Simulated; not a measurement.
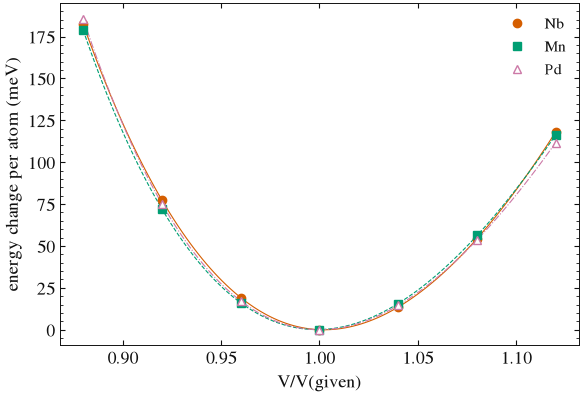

The figure shows the energy change per atom against V/V(given), with one curve for each element, for Mn, Nb and Pd (all in space group Im-3m (No. 229)).

Computed with an electronic-structure code: plane-wave DFT, scalar-relativistic PAW made under PBE with cores redone for the functional, no dispersion; the given relaxed cell is scaled uniformly, energy at zero smearing counts from the unscaled cell, pressure at the given Fermi-Dirac smearing is positive in compression. Level: LDA, spin-polarised.

```
       setting    value
   wave cutoff   420 eV
smearing width  0.05 eV
```

Settings that differ: Nb: k mesh 22×22×22; Mn: k mesh 18×18×18; Pd: k mesh 16×16×16; V(given) differs: Nb 17.09 Å³/atom, Mn 10.15 Å³/atom, Pd 14.27 Å³/atom.

Give the values behind the plot as a table.

Nb:
| V/V(given) | energy change per atom (meV) |
| --- | --- |
| 0.88 | 182 |
| 0.92 | 77 |
| 0.96 | 19 |
| 1.00 | 0 |
| 1.04 | 13 |
| 1.08 | 54 |
| 1.12 | 118 |

Mn:
| V/V(given) | energy change per atom (meV) |
| --- | --- |
| 0.88 | 179 |
| 0.92 | 72 |
| 0.96 | 16 |
| 1.00 | 0 |
| 1.04 | 16 |
| 1.08 | 56 |
| 1.12 | 116 |

Pd:
| V/V(given) | energy change per atom (meV) |
| --- | --- |
| 0.88 | 186 |
| 0.92 | 75 |
| 0.96 | 17 |
| 1.00 | 0 |
| 1.04 | 15 |
| 1.08 | 54 |
| 1.12 | 112 |

Limits of the calculation: search for a lower magnetic state is off (Mn, Pd).

Cost: 21 timed runs behind this needed 1.5 to 5 s of wall time each (median 2.5 s), on 2 to 4 threads (processor not recorded). The program was a development build.
